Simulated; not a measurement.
**Geometry relaxation of Ru**

- system: Ru (Im-3m, 1 atom in the cell)
- method: DFT, PBE, all-electron LAPW, scalar-relativistic, no spin polarisation

It belongs to a series of runs on one base structure; here: bcc relaxed, LAPW. Figures and captions count atoms from 1; the log counts them from 0 in places.

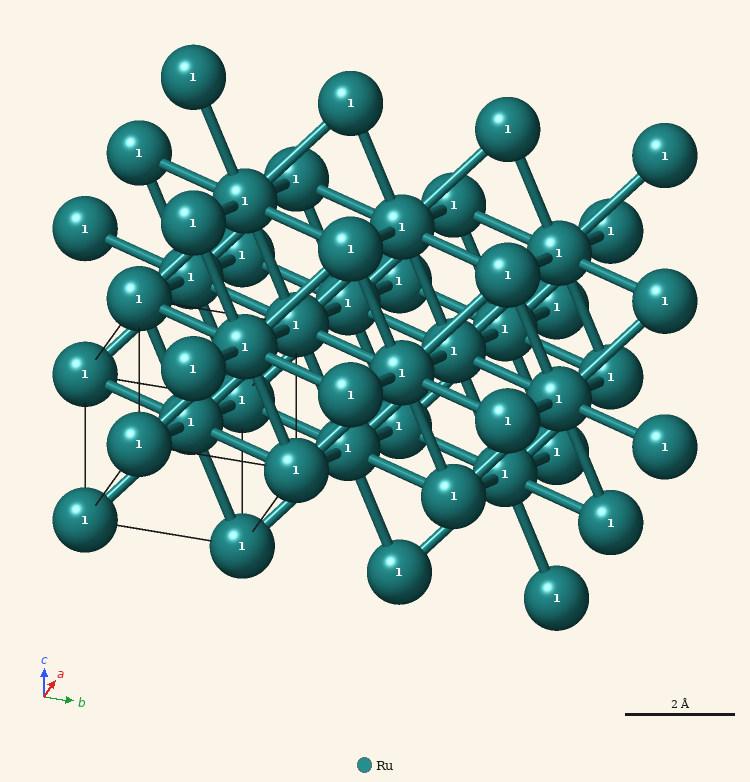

**Figure 1.** The structure as given in the input (ball-and-stick view of the cell 2 times as large as that of the calculation, set on its symmetry axes, repeated 2 × 3 × 2, seen at an oblique angle; atoms are numbered from 1 in the order of the input). Near neighbours in the crystal (not all of them lie inside the picture): Ru has 8 Ru at 2.64 Å.

### Input
```yaml
crystal:
  lattice:
    - [-1.5267235061, 1.5267235061, 1.5267235061]
    - [1.5267235061, -1.5267235061, 1.5267235061]
    - [1.5267235061, 1.5267235061, -1.5267235061]
  atoms:
    - { symbol: Ru, position: [0.0, 0.0, 0.0] }
kpoints:
  mp_grid: { grid: [19, 19, 19] }
scf:
  occupations: { method: fermi_dirac, width: 0.05 }
hamiltonian:
  xc: pbe
  pseudopotentials: { kind: all_electron, lapw: { basis_error: 0.0005 } }
output:
  forces: true
  stress: true
  eigenvalues: true
  populations: true
relax:
  f_tol: 0.005
  max_steps: 25
  cell: {}
```

Machine: 1 thread of Arm Neoverse V2, 24 GiB of memory available, shared host.

Launch command:
```bash
dft run input.yaml --threads 1 --pin off --max-ram 3072MiB --backend cpu --events-out ev --progress --plain --runs-dir out
```

### The program's output
```
The last accepted step is kept in [file] (removed where the run ends without a failure and the disk answers)
Ru: projections on atomic orbitals take those of the free atom 1s2 2s2 2p6 3s2 3p6 3d10 4s2 4p6 4d7 5s1, of charge +0.00 (hamiltonian.pseudopotentials.projection_atoms)
LAPW: plane waves up to 9.207 Å⁻¹, error target 5.0e-4 eV per atom; small_component_spin mean_spin; Ru in spheres of 1.283 Å, 32 of its electrons in bands, Dirac shells [] (how accurate: hamiltonian.pseudopotentials.lapw.basis_error, Limitations)
Engine: dft, aarch64-unknown-linux-gnu
Pseudopotentials: kind: all_electron
Pseudopotential: Ru, LAPW, valence charge 32, lapw/all_electron/scalar/gaussian/Ru, Koelling and Harmon's equation, gaussian nucleus
Functional definition: PBE
  parameter kappa = 0.804
  parameter beta = 0.06672455060314922
  exchange = pbe_x(kappa = kappa, mu = beta*pi^2/3)
  correlation = pbe_c(beta = beta)
Crystal: 1 atoms, lattice volume = 14.234 Å³
Basis set: ecut = 322.99729770780993 eV, 201 PW (Γ), exchange–correlation at level 2
Bands: 20, of which v1, the nominal top of the filled ones, is band 16 counted from 1 (15 counted from 0)
Symmetry: 48 space group operations
Space group: Im-3m (ITA 229), of the structure as read, at distance tolerance 2.4e-5 Å
k-points: 220 of 6859
Non-local potential: Ru, projectors of the file, none
Initial density: superposition of atomic densities (chi_scale 0.1, normalization cell)
Initial wavefunctions: plane waves of lowest kinetic energy (no species holds an atomic orbital)
Functional: x = pbe(κ = 0.804, μ = 0.2195149727645171), c = pbe(β = 0.06672455060314922)
iter 1 solved again at ethr=8.68e-4 eV; its pass at ethr=1.00e-1 eV (dr2=2.78e-1 eV) is discarded
SCF iter   1: F=—  HF=-123295.116316 eV  |F-HF|=—  |Δ(HF+E_count)|=         —  Δρ=5.73e-2  dr2=2.78e-1  ethr=8.68e-4  ⟨swp⟩=2.4  Hψ=26823  notcnv=0
preconditioner: auto → Kerker (q_TF=auto, 3.123 Å⁻¹)  [metal: Δε(μ)=0.009 eV  Ē_g=10.834 eV  σ=0.050 eV  W_gap=0.05  n_scr=12 (ndim 8)  ℏωp=27.8 eV  f_vac=0.000  D(μ)=1.85/eV (n_scr^D=18)]
iter 2 solved again at ethr=8.29e-5 eV; its pass at ethr=8.68e-4 eV (dr2=2.65e-2 eV) is discarded
SCF iter   2: F=—  HF=-123294.579663 eV  |F-HF|=—  |Δ(HF+E_count)|=   5.37e-1  Δρ=1.55e-2  dr2=2.65e-2  ethr=8.29e-5  ⟨swp⟩=2.0  Hψ=22464  notcnv=0
SCF iter   3: F=—  HF=-123294.566229 eV  |F-HF|=—  |Δ(HF+E_count)|=         —  Δρ=1.41e-2  dr2=2.31e-2  ethr=8.29e-5  ⟨swp⟩=2.0  Hψ=12728  notcnv=0
the basis was enlarged: its passes take 141.6 KiB over the memory plan, 1 of 1 planned eigensolver slots
SCF iter   4: F=—  HF=-123294.565112 eV  |F-HF|=—  |Δ(HF+E_count)|=   1.12e-3  Δρ=7.24e-3  dr2=6.81e-3  ethr=7.22e-5  ⟨swp⟩=2.0  Hψ=11188  notcnv=0
SCF iter   5: F=—  HF=-123294.564443 eV  |F-HF|=—  |Δ(HF+E_count)|=   6.69e-4  Δρ=1.90e-3  dr2=5.38e-4  ethr=2.13e-5  ⟨swp⟩=2.0  Hψ=12563  notcnv=0
SCF iter   6: F=—  HF=-123294.564444 eV  |F-HF|=—  |Δ(HF+E_count)|=   8.46e-7  Δρ=3.41e-4  dr2=1.55e-5  ethr=1.68e-6  ⟨swp⟩=2.0  Hψ=12682  notcnv=0
SCF iter   7: F=-123294.564442 eV  HF=-123294.564442 eV  |F-HF|=5.31e-8  |Δ(HF+E_count)|=   1.66e-6  Δρ=3.11e-5  dr2=6.20e-8  ethr=4.84e-8  ⟨swp⟩=2.0  Hψ=12682  notcnv=0
SCF 1 converged in 7 iterations: F = -123294.564442 eV  dr2 = 6.20e-8
relax step   1: F+E_penalty+E_count = -123294.56444228 eV  Δ(F+E_penalty+E_count) = +0.000e0 eV  max|allowed force component| = 0.000e0 eV/Å  Δτ_max = 0.0000 Å  P = -0.099 GPa  Ω = 14.234 Å³  (7 SCF iters, accepted)
Crystal: 1 atoms, lattice volume = 14.224 Å³
Basis set: ecut = 323.1566230837557 eV, 201 PW (Γ), exchange–correlation at level 2
Initial density: handed on by an earlier stage of this run
Initial wavefunctions: those handed on with the density
iter 1 solved again at ethr=8.96e-11 eV; its pass at ethr=1.00e-1 eV (dr2=2.87e-8 eV) is discarded
SCF iter   1: F=—  HF=-123294.564442 eV  |F-HF|=—  |Δ(HF+E_count)|=         —  Δρ=2.17e-5  dr2=2.85e-8  ethr=8.96e-11  ⟨swp⟩=5.8  Hψ=23989  notcnv=0
preconditioner: auto → Kerker (q_TF=auto, 3.123 Å⁻¹)  [metal: Δε(μ)=0.014 eV  Ē_g=10.872 eV  σ=0.050 eV  W_gap=0.07  n_scr=12 (ndim 8)  ℏωp=27.8 eV  f_vac=0.000  D(μ)=2.09/eV (n_scr^D=42)]
SCF iter   2: F=-123294.564442 eV  HF=-123294.564442 eV  |F-HF|=2.18e-8  |Δ(HF+E_count)|=   2.11e-7  Δρ=1.40e-5  dr2=1.61e-8  ethr=8.90e-11  ⟨swp⟩=3.0  Hψ=13314  notcnv=0
SCF 2 converged in 2 iterations: F = -123294.564442 eV  dr2 = 1.61e-8
relax step   2: F+E_penalty+E_count = -123294.56444200 eV  Δ(F+E_penalty+E_count) = +2.766e-7 eV  max|allowed force component| = 0.000e0 eV/Å  Δτ_max = 0.0000 Å  P = +0.109 GPa  Ω = 14.224 Å³  (2 SCF iters, rejected (line search))
Crystal: 1 atoms, lattice volume = 14.229 Å³
Basis set: ecut = 323.0730690006986 eV, 201 PW (Γ), exchange–correlation at level 2
iter 1 solved again at ethr=2.07e-11 eV; its pass at ethr=1.00e-1 eV (dr2=6.62e-9 eV) is discarded
SCF iter   1: F=—  HF=-123294.564444 eV  |F-HF|=—  |Δ(HF+E_count)|=         —  Δρ=1.63e-5  dr2=2.36e-8  ethr=2.07e-11  ⟨swp⟩=5.8  Hψ=24067  notcnv=0
preconditioner: auto → Kerker (q_TF=auto, 3.123 Å⁻¹)  [metal: Δε(μ)=0.014 eV  Ē_g=10.869 eV  σ=0.050 eV  W_gap=0.07  n_scr=12 (ndim 8)  ℏωp=27.8 eV  f_vac=0.000  D(μ)=2.09/eV (n_scr^D=42)]
SCF iter   2: F=-123294.564444 eV  HF=-123294.564444 eV  |F-HF|=3.87e-9  |Δ(HF+E_count)|=   6.60e-8  Δρ=7.11e-6  dr2=3.02e-9  ethr=2.07e-11  ⟨swp⟩=3.0  Hψ=13633  notcnv=0
SCF 3 converged in 2 iterations: F = -123294.564444 eV  dr2 = 3.02e-9
relax step   3: F+E_penalty+E_count = -123294.56444387 eV  Δ(F+E_penalty+E_count) = -1.592e-6 eV  max|allowed force component| = 0.000e0 eV/Å  Δτ_max = 0.0000 Å  P = -0.001 GPa  Ω = 14.229 Å³  (2 SCF iters, accepted)
iter 1 solved again at ethr=9.17e-12 eV; its pass at ethr=1.00e-1 eV (dr2=2.93e-9 eV) is discarded
SCF iter   1: F=—  HF=-123294.564444 eV  |F-HF|=—  |Δ(HF+E_count)|=         —  Δρ=7.02e-6  dr2=2.95e-9  ethr=9.17e-12  ⟨swp⟩=7.2  Hψ=31302  notcnv=0  reapply=77
SCF iter   2: F=-123294.564444 eV  HF=-123294.564444 eV  |F-HF|=5.38e-10  |Δ(HF+E_count)|=   5.57e-9  Δρ=4.75e-6  dr2=1.64e-9  ethr=9.17e-12  ⟨swp⟩=2.0  Hψ=12682  notcnv=0
SCF 4 converged in 2 iterations: F = -123294.564444 eV  dr2 = 1.64e-9
relax step   4: F+E_penalty+E_count = -123294.56444388 eV  Δ(F+E_penalty+E_count) = -6.825e-9 eV  max|allowed force component| = 0.000e0 eV/Å  Δτ_max = 0.0000 Å  P = -0.000 GPa  Ω = 14.229 Å³  stress off target by 3.65e-4 GPa  SCF on the basis re-selected at this cell (its energy is not comparable with the rows above)  (2 SCF iters)
```

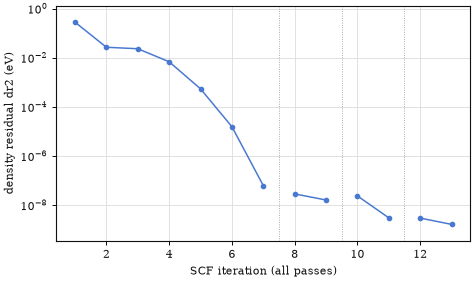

**Figure 2.** Convergence of the self-consistent field: density residual dr2 against the SCF iteration. The dotted lines part the SCF passes of the relaxation: geometry steps, rejected trials and re-solves on a re-selected basis. The passes take 7, 2, 2 and 2 iterations.

```
basis re-selected at this cell: Δ(F+E_penalty+E_count) = -6.825e-9 eV, ΔP = +0.000 GPa vs the last step (what re-selecting the basis moved, after the strain that the cell walked since its last selection, with what the two solves' SCF thresholds leave and, on support functions, any second-order correction that the steps lacked; it is no measure of the basis error at this ecutwfc). This SCF's stress stands 3.65e-4 GPa from its target on what of the cell is left free (relax.cell.stress_tol is 5.00e-2 GPa) and its largest allowed force component is 0.00e0 eV/Å (relax.f_tol is 5.00e-3 eV/Å): within both
SCF converged after 2 iterations
Free energy (F): -123294.564444 eV
Harris-Foulkes:  -123294.564444 eV  (|F-HF|=5.38e-10)
Internal energy: -123294.547357 eV  (E = F + TS)
E sigma→0 (E₀):  -123294.555901 eV
Entropy (-TS):   -0.017087 eV (-17.087 meV/atom)
Fermi energy:    24.509217 eV
--- Per-component energies (eV) ---
  E_band       = -5003.384321
  E_kinetic    = 128211.048177
  E_xc         = -3641.096754
  E_electrostatic = -247864.498781  (all electrons and nuclei)
  E_smearing   = -0.017087  (= −TS)
  E_closure    = 0.000000  (closes the sum)
  E_atoms      = -123285.943890  (free atoms, spherical and without spin; not in F)
  Σ components = -123294.564444   (vs F -123294.564444, Δ=0.00e0)
  Basis errors (estimates in eV, not in F): energy 1.4e-4 per atom: plane waves 1.2e-4 (6.3e-5 summed), levels above the bands 3.3e-103, relativity 4.3e-8, radial functions 2.2e-5, core shells 1.3e-7; eigenvalues (radial functions only) 1.1e-6; not estimated: angular momenta, meshes, grids; target (lapw.basis_error) 5.0e-4; muffin-tin radii Ru 1.282 Å
--- Forces (eV/Å), atoms counted from 1 ---
  atom   1  Ru    -0.00000000     0.00000000     0.00000000
  max |Σ_I F_I| component: 6.41e-31 eV/Å
--- Stress (GPa, compression-positive) ---
       -0.000365      -0.000000      -0.000000
       -0.000000      -0.000365      -0.000000
       -0.000000      -0.000000      -0.000365
  P = ⅓ Tr σ = -0.0004 GPa (-0.004 kbar)
--- Band table (eV; the first three rows and the last of 220) ---
  k-point 0: bands = ["-419.1848", "-419.1848", "-419.1848", "-245.2499", "-245.2499", "-245.2370", "-245.2370", "-245.2370", "-48.5764", "-18.0278", "-18.0278", "-18.0278", "16.6356", "21.7652", "21.7652", "21.7652", "24.4120", "24.4120", "41.3869", "41.3869"]
  k-point 1: bands = ["-419.1848", "-419.1848", "-419.1848", "-245.2499", "-245.2499", "-245.2370", "-245.2370", "-245.2370", "-48.5721", "-18.0541", "-18.0363", "-18.0278", "16.7553", "21.7104", "21.7621", "21.8672", "24.3389", "24.4153", "41.4524", "41.5146"]
  k-point 2: bands = ["-419.1848", "-419.1848", "-419.1848", "-245.2499", "-245.2499", "-245.2370", "-245.2370", "-245.2370", "-48.5596", "-18.1296", "-18.0608", "-18.0280", "17.1002", "21.5554", "21.7451", "22.1689", "24.1643", "24.4271", "41.5902", "41.7929"]
  k-point 219: bands = ["-419.1848", "-419.1848", "-419.1848", "-245.2499", "-245.2499", "-245.2369", "-245.2369", "-245.2369", "-48.3000", "-18.6857", "-18.6813", "-18.6813", "18.4364", "18.4529", "26.1409", "26.1409", "26.2183", "33.4688", "33.8812", "33.8812"]
--- Relaxed structure (3 steps of the walk, 2 accepted, 1 SCFs on fresh bases) ---
  F+E_penalty+E_count = -123294.56444388 eV   max|allowed force component| = 0.000e0 eV/Å   (the final SCF, on the basis selected at the relaxed cell)
  cell:  # Å, volume = 14.2295 Å³
    - [-1.5265444620869932, 1.5265444620869932, 1.5265444620869932]
    - [1.5265444620869932, -1.5265444620869932, 1.5265444620869932]
    - [1.5265444620869932, 1.5265444620869932, -1.5265444620869932]
  atoms:
    - { symbol: Ru, position: [0.0, 0.0, 0.0] }
--- Löwdin populations: 1 site ---
  site symbol       q [e]
     0     Ru     43.9090
  spilling = 0.002067 (of n_electrons = 44.000000)
```

### File populations.tsv
```
# site	symbol	l	j	q
# orbitals = lowdin
# n_electrons = 44.000000
# spilling = 0.002067
# projection_atom_Ru: 1s2 2s2 2p6 3s2 3p6 3d10 4s2 4p6 4d7 5s1
0	Ru	0_1S	-	1.999997
0	Ru	0_2S	-	1.999862
0	Ru	0_3S	-	1.997702
0	Ru	0_4S	-	1.961543
0	Ru	0_5S	-	0.781971
0	Ru	1_2P	-	6.000000
0	Ru	1_3P	-	5.999958
0	Ru	1_4P	-	5.993830
0	Ru	2_3D	-	9.999988
0	Ru	2_4D	-	7.174195
```

### Trajectory as extended XYZ (Å, eV, eV/Å), 4 frames, from step=1 to step=4
```
1
Lattice="-1.5267 1.5267 1.5267 1.5267 -1.5267 1.5267 1.5267 1.5267 -1.5267" Properties=species:S:1:pos:R:3:forces:R:3 step=1 energy=-123294.56444 pressure_GPa=-0.10
Ru    0.0000    0.0000    0.0000    0.0000   0.0000   0.0000
1
Lattice="-1.5263 1.5263 1.5263 1.5263 -1.5263 1.5263 1.5263 1.5263 -1.5263" Properties=species:S:1:pos:R:3:forces:R:3 step=2 energy=-123294.56444 pressure_GPa=0.11 accepted=F
Ru    0.0000    0.0000    0.0000    0.0000   0.0000   0.0000
1
Lattice="-1.5265 1.5265 1.5265 1.5265 -1.5265 1.5265 1.5265 1.5265 -1.5265" Properties=species:S:1:pos:R:3:forces:R:3 step=3 energy=-123294.56444 pressure_GPa=-0.00
Ru    0.0000    0.0000    0.0000    0.0000   0.0000   0.0000
1
Lattice="-1.5265 1.5265 1.5265 1.5265 -1.5265 1.5265 1.5265 1.5265 -1.5265" Properties=species:S:1:pos:R:3:forces:R:3 step=4 energy=-123294.56444 pressure_GPa=-0.00
Ru    0.0000    0.0000    0.0000    0.0000   0.0000   0.0000
```

### Results in brief

```csv
quantity,value
outcome,converged
space group (tolerance 0.01 Å),Im-3m (229)
electrons in bands,32
free energy,−123294.5644 eV
Fermi energy,24.509 eV
pressure,0.00 GPa
final volume,14.23 Å³
largest force (length of the vector) at the end,under 0.001 eV/Å
final cell,"a = 2.644 Å, b = 2.644 Å, c = 2.644 Å, α = 109.47°, β = 109.47°, γ = 109.47°"
wall time,57 s
peak memory,0.44 GiB
```
